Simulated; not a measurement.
Input file:

```
crystal:
  lattice:
    - [-3.1165854181, 3.1366163534, 1.6585082098]
    - [3.1366163534, -3.1165854181, 1.6585082098]
    - [3.1049228567, 3.1049228567, -1.6218215151]
  atoms:
    - { symbol: Bi, position: [0.9994617026, 0.0005382974, 0.0] }
    - { symbol: Bi, position: [0.7505382974, 0.2494617026, 0.5] }
hamiltonian:
  xc: blyp
  pseudopotentials:
    kind: paw
    paw:
      Bi: "pseudopotentials/Bi.paw"
basis:
  ecutwfc: 420
  fft_grid_basis: typed
kpoints:
  mp_grid: { grid: [12, 12, 8], shift: [0, 0, 0] }
magnetization:
  spin_polarized: false
scf:
  occupations: { method: fermi_dirac, width: 0.1 }
  lower_state_search: "off"
output:
  stress: true
  write_density: true
  write_potential: true
  elf: true
  volumetric_format: npy
```

Below, planes, directions and counts refer to the conventional cell (a = 3.32 Å, b = 8.84 Å, c = 4.68 Å, α = 90.00°, β = 109.78°, γ = 90.00°).

Space group C2/c; set up as Bi, beta-Sn type; a generated structure, not necessarily the stable one; changed on purpose from its base cell (volume × 0.88); computed pressure about 7 GPa in this cell.

Theory: DFT, BLYP, plane waves (420 eV) with PAW, scalar-relativistic.

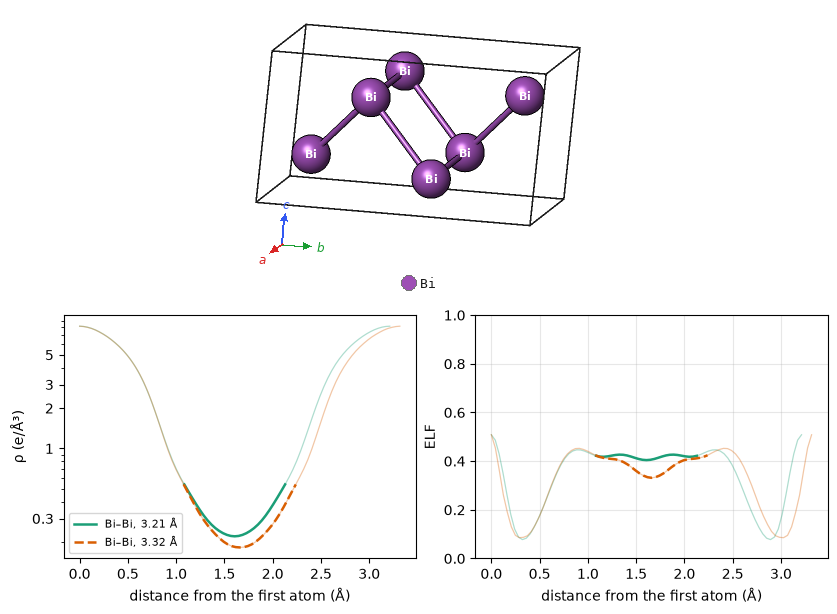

Bi. Valence charge density (pseudo) and ELF along straight lines between neighbouring atoms. Thin, pale parts lie inside the atomic spheres. The structure is drawn too.

The density is the valence pseudo-density of a PAW calculation; it isn't the true density close to the nuclei.

Q: Compare the contacts.

A: Bi–Bi (3.21 Å): ρ is about 0.22 e/Å³ halfway; the ELF is about 0.40 at the midpoint.
Bi–Bi (3.32 Å): ρ at the midpoint is about 0.18 e/Å³; the ELF is about 0.35 at the midpoint.

Timing: the BLYP equation of state behind this (2 atoms in its input) took 14 s of wall time on 2 threads of Arm Neoverse V1. The host was shared, and the program was a development build.
